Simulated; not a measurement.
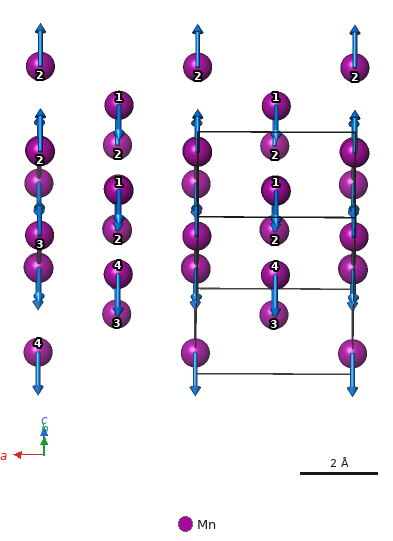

This is a relaxation of a crystal of Mn (built on the alpha-gallium_64 type) (coarse preliminary run). The starting structure is drawn; blue arrows show the displacements (the part carried along by the change of the cell is left out), 20 times their true length.

The picture is a ball-and-stick view of the conventional cell (2 times the calculation's cell), repeated 2 × 1 × 2 with one cell outlined, seen from a free direction. Lengths and directions refer to the drawn axes.

Case: alpha-gallium type (Cmce, No. 64).

Level of theory: DFT PBEsol, scalar-relativistic, plane waves, PAW.

Input
```yaml
crystal:
  lattice:
    - [2.0688369206, -4.0643773811, 0.0]
    - [2.0688369206, 4.0643773811, 0.0]
    - [0.0, 0.0, 2.599898169]
  atoms:
    - { symbol: Mn, position: [0.6184301908, 0.3815698092, 0.5239280053] }
    - { symbol: Mn, position: [0.1184301908, 0.8815698092, 0.9760719947] }
    - { symbol: Mn, position: [0.3815698092, 0.6184301908, 0.4760719947] }
    - { symbol: Mn, position: [0.8815698092, 0.1184301908, 0.0239280053] }
basis:
  ecutwfc: 420
kpoints:
  mp_grid: { grid: [6, 6, 6] }
hamiltonian:
  xc: pbesol
scf:
  occupations: { method: gaussian, width: 0.1 }
  lower_state_search: "off"
output:
  forces: true
  stress: true
  eigenvalues: true
relax:
  adjacent_minimum: "off"
  f_tol: 0.04
  max_steps: 70
  cell: { stress_tol: 0.4 }
```

What did the optimiser do to the structure, and how much energy did it gain?

The largest moves relative to the cell, 0.061 Å, are those of Mn1, Mn2, Mn3 and Mn4. Mn3 goes roughly along +c. The drawn cell changes as follows: a 4.138 → 4.196 Å (+1.4 %), b 8.129 → 8.137 Å (+0.1 %), c 2.600 → 2.556 Å (−1.7 %); the volume changes by −0.2 %. Some distances before and after: Mn1–Mn2 2.379 → 2.455 Å, Mn1–Mn2 (another image) 2.512 → 2.458 Å, Mn1–Mn1 2.600 → 2.556 Å, Mn1–Mn3 1.929 → 1.905 Å. The space group (tolerance 0.01 Å) goes from Cmce (No. 64) to Fmmm (No. 69). The energy falls by 6.4 meV per atom in 4 accepted moves (5 points after the start). The largest force component goes from 0.14 to 0.024 eV/Å. Pressure: −0.74 GPa at the start and 0.16 GPa at the end. The SCF was repeated once at an unchanged geometry on a basis and grid sized afresh for the cell, which shifted the energy by less than 0.05 meV per atom at most. The run took roughly 14 core-seconds on a shared host.

Limits of the set-up: the k-point mesh may be coarse for a cell with partly filled bands.
